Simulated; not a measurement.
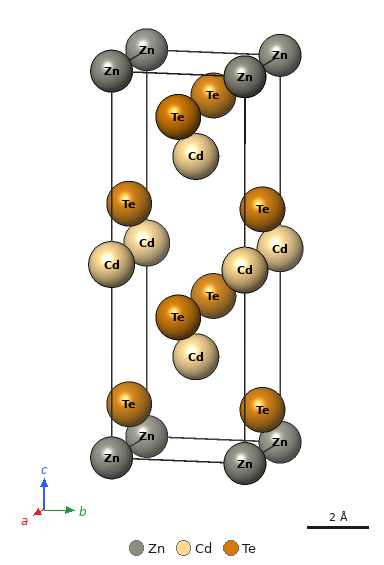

Figure: spheres-only view slightly off an axis. The edges of the conventional unit cell are marked. Cell: a = 4.60 Å, b = 4.60 Å, c = 13.06 Å, α = 90.00°, β = 90.00°, γ = 90.00°.

Its origin is a structure type filled with these elements by a generator (whether the compound takes this form wasn't checked). Earlier steps of the study, as a rule a relaxation of our own, may have changed the cell and positions, so they can lie some per cent off the listed ones. It went into a calculation with the program.

Question: What is this?

Answer: Its composition is ZnCd3Te4. The structure has P-4m2 (No. 115) symmetry and a primitive tetragonal lattice. One cell contains 1 Zn, 3 Cd, 4 Te, 8 atoms in all. Zn is surrounded by four Te in a distorted tetrahedral arrangement at about 2.7 Å. Each Cd atom is coordinated by four Te in a tetrahedral arrangement at about 2.9 Å. Te takes two kinds of site: 2g with four Cd in a tetrahedral arrangement at about 2.9 Å; 2g with two Zn and two Cd in a tetrahedral arrangement (about 2.7 Å to Zn, 2.9 Å to Cd).

Theory: DFT LDA, scalar-relativistic, plane waves, PAW. Numerical settings: a 420 eV plane-wave basis, a 6×6×2 mesh of k-points, Gaussian smearing of 0.02 eV, no spin polarisation.

Question: Predict the gap.

Answer: A semiconductor at this level, with a gap of 0.39 eV, direct.

Question: What are the atomic charges by Bader's partition?

Answer: Zn +0.48 e; Cd +0.44 e; Te -0.45 e.

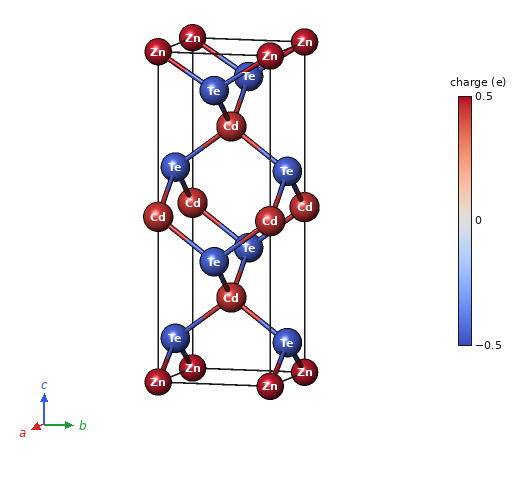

The atoms coloured by those charges. The run's cell of 8 atoms is drawn.

Question: Do the forces and the stress vanish for this geometry?

Answer: No. The largest force is 0.04 eV/Å, on Te. The pressure is -3.7 GPa, so the cell would contract.

Time and hardware: the LDA single point behind this (8 atoms in its input) needed 44 s of wall time on 4 threads of Intel Xeon 6975P-C (Granite Rapids), with a peak memory of 2 GiB. The command was `dft run input.yaml --threads 4 --pin off --max-ram 8192MiB --backend cpu --events-out ev --progress --plain --runs-dir out`. The host was shared with other jobs. The program was a development build.
